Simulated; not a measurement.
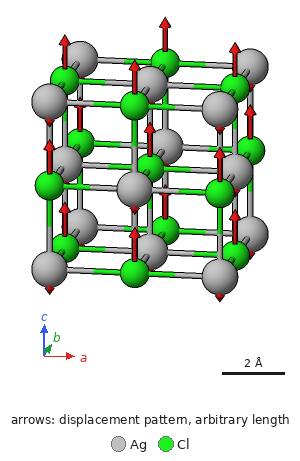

The lowest optical mode of a crystal of AgCl (a generated structure), space group Fm-3m (No. 225), at the zone centre. Displacements are drawn as red arrows; their common scale and sign are arbitrary. A ball-and-stick model of the conventional cell (4 times the calculation's cell), seen slightly off an axis. Lengths and directions refer to the drawn axes.

The calculation used DFT PBE, scalar-relativistic, plane waves, PAW. Set-up: plane-wave cutoff 420 eV; k-point mesh 8 × 8 × 8; occupations fixed; no spin polarisation.

Frequencies are those without the non-analytic (LO–TO) term.

Question: Is the structure stable against all modes at this point?

Answer: Yes: this softest mode has a real frequency, and so have all others here. That speaks for this wave vector alone: the rest of the zone isn't judged here. This is the T₁u mode (triply degenerate; one member of the set is drawn) at 92 cm⁻¹, the only optical level, infrared-active by symmetry. The Cl sublattice moves against the Ag sublattice, along c; it stretches short Ag–Cl bonds (2.81 Å); the kinetic energy is shared as Cl 75 %, Ag 25 %. Its infrared intensity is 5.5 (D/Å)²/amu for the set. The value is the transverse one; the longitudinal partner lies at 162 cm⁻¹.

The PBE phonon run behind this needed 12 min on one thread of Intel Xeon at 2.5 GHz (Skylake/Cascade Lake), with a peak memory of 1.1 GiB. The command was `dft run input.yaml --threads 1 --pin off --max-ram 2560MiB --backend cpu --events-out ev --progress --plain --runs-dir out`. The host was shared, so the time is rough. The program was a development build.
